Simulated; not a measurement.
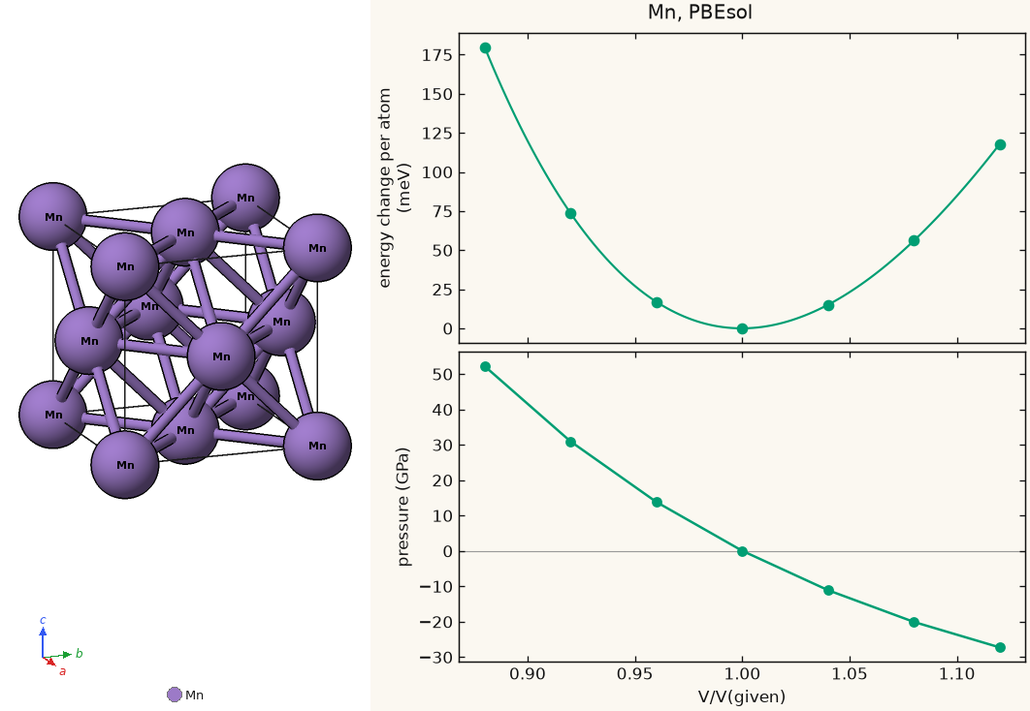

The plot gives the computed energy change per atom and pressure against V/V(given) for Mn, space group Fm-3m (No. 225). The conventional cell is drawn beside the plot.

Structure:
```yaml
crystal:
  lattice:
    - [0.00000, 1.72991, 1.72991]
    - [1.72991, 0.00000, 1.72991]
    - [1.72991, 1.72991, 0.00000]
  atoms:
    - { symbol: Mn, position: [0.00000, 0.00000, 0.00000] }
```

How it was computed, with an electronic-structure code: plane-wave DFT, scalar-relativistic PAW made under PBE with cores redone for the functional, no dispersion; the given relaxed cell is scaled uniformly, energy at zero smearing counts from the unscaled cell, pressure at the given Fermi-Dirac smearing is positive in compression. Level: PBEsol, spin-polarised. The state reached is without moments.

wave cutoff 420 eV; smearing width 0.05 eV; k mesh 18×18×18.

V(given) is 10.35 Å³/atom.

What equilibrium volume and bulk modulus follow from the curve?

A third-order Birch–Murnaghan fit gives V0 = 10.35 Å³/atom, B0 = 309 GPa and B′ = 4.4.

Read off the course of the pressure.

It falls from 52.24 GPa at V/V(given) 0.88 to −27.25 GPa at 1.12, and changes sign near 1.00.

Caveats: search for a lower magnetic state is off.

Run times: 7 timed runs behind this (PBEsol equation of state) took 1.1 to 2 s of wall time each (median 1.4 s), on 2 threads of AMD EPYC 9R45 (Zen 5). Launch command: `dft run input.yaml --threads 2 --pin off --max-ram 5120MiB --backend cpu --events-out ev --progress --plain --runs-dir out`. The hosts were shared with other jobs. The program was a development build.
